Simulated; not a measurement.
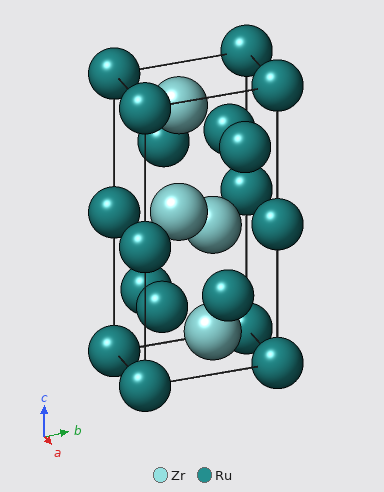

Drawn in the spheres-only manner and seen slightly off an axis. The outline marks the simulation cell.

```
CELL_PARAMETERS angstrom
5.23019 0.00000 0.00000
-2.61510 4.52948 0.00000
0.00000 0.00000 8.54268
ATOMIC_POSITIONS crystal
Zr 0.33330 0.66670 0.05800
Zr 0.66660 0.33330 0.55800
Zr 0.33330 0.66670 0.44200
Zr 0.66670 0.33340 0.94200
Ru 0.83300 0.66600 0.25000
Ru 0.16700 0.83300 0.75000
Ru 0.33400 0.16700 0.25000
Ru 0.16700 0.33400 0.75000
Ru 0.83300 0.16700 0.25000
Ru 0.66600 0.83300 0.75000
Ru 0.00000 0.00000 0.00000
Ru 0.00000 0.00000 0.50000
```

Calculation details: DFT, PAW plane waves, r2SCAN; a 500 eV plane-wave basis, 8×8×4 k-mesh, Fermi-Dirac smearing of 0.1 eV, no spin polarisation.

### What are the atomic charges by Bader's partition?

Zr +1.59 e; Ru -0.81 to -0.77 e.

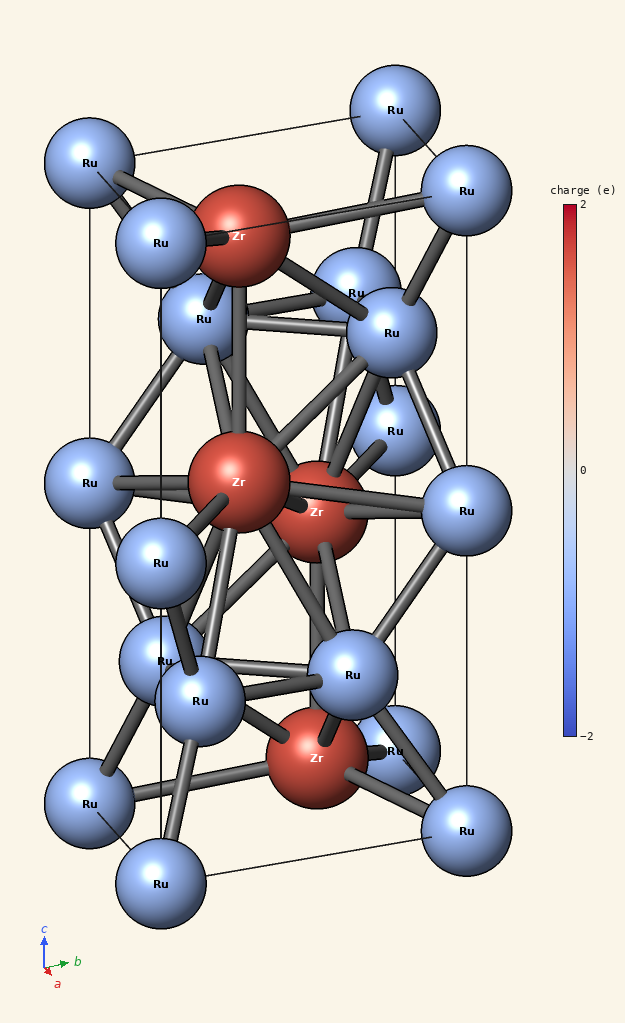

The atoms coloured by those charges.

What is drawn is a generated cell, made by putting these elements into a known structure type (the compound may or may not exist in this form); it hasn't been relaxed. An electronic-structure calculation with the program was run on it.

At this level of theory the cell isn't at rest (stretched, at -6 GPa and force components up to 0.8 eV/Å), so its distances can differ from those at equilibrium, the more so the softer the solid.

Cost: the run behind this (12 atoms in its input) needed 2.3 min of wall time on one thread (processor not recorded). The program was a development build.
